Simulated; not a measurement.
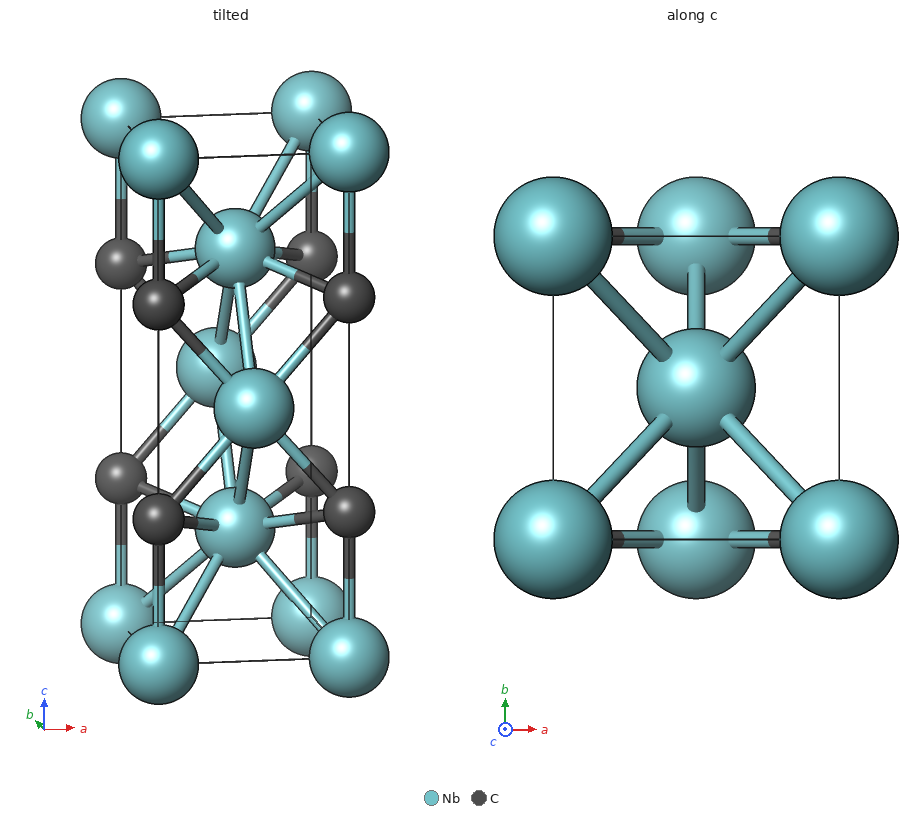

Drawn in the ball-and-stick manner and seen slightly off an axis and along the c axis. Atoms at the boundary of the conventional unit cell (the box) are drawn once for each face, edge or corner they touch. Cell: a = 3.09 Å, b = 3.28 Å, c = 8.22 Å, α = 90.00°, β = 90.00°, γ = 90.00°.

The structure comes from a random cell made by a generator, so it need not be a real form of the compound. Earlier steps of the study may have refined or changed the cell and positions. The program was used for an electronic-structure calculation on it.

### What is this?

Composition: Nb₂C. Space group Pmmm (No. 47), lattice primitive orthorhombic. It has 6 atoms to the cell (4 Nb, 2 C). C is linked to seven Nb at about 2.3 to 2.4 Å. Nb takes three kinds of site: 2t with six Nb and four C (about 2.8 to 2.9 Å to Nb, 2.3 Å to C); 1d with four Nb and four C (about 2.8 Å to Nb, 2.3 Å to C); 1a with eight Nb and two C (about 2.9 Å to Nb, 2.4 Å to C). Some metal-metal contacts may not be counted. The bonds build a three-dimensional framework.

Calculation details: DFT PBE, scalar-relativistic, plane waves, PAW; a cutoff energy of 420 eV, the zone sampled with 12×12×6 points, Gaussian smearing of 0.1 eV, no spin polarisation.

### How large a gap does the method give, if there is one?

No gap: in this calculation bands cross the Fermi level.

### What does a Bader analysis give?

Nb +0.46 to +1.04 e; C -1.74 e.

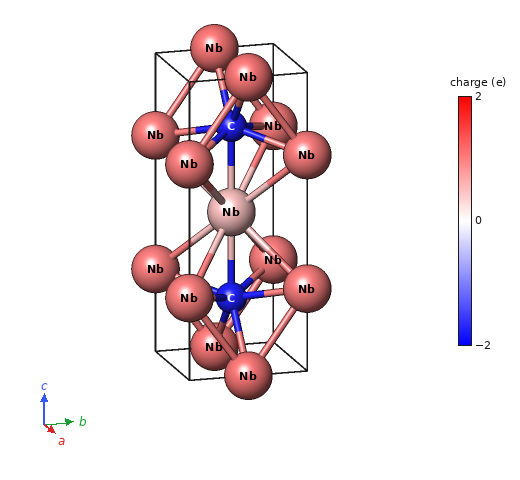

The atoms coloured by those charges. The run's cell of 6 atoms is drawn, so axes and origin can differ from the first picture.

### Is the structure relaxed at this level of theory?

Yes. All forces vanish to within 0.01 eV/Å. The pressure is 0.0 GPa, close to zero.

The PBE single point behind this (6 atoms in its input) took 1.9 min on one thread of Arm Neoverse V2, with a peak memory of 0.94 GiB. Launch command: `dft run input.yaml --threads 1 --pin off --max-ram 2560MiB --backend cpu --events-out ev --progress --plain --runs-dir out`. The host was shared, so the time is rough. The program was a development build.
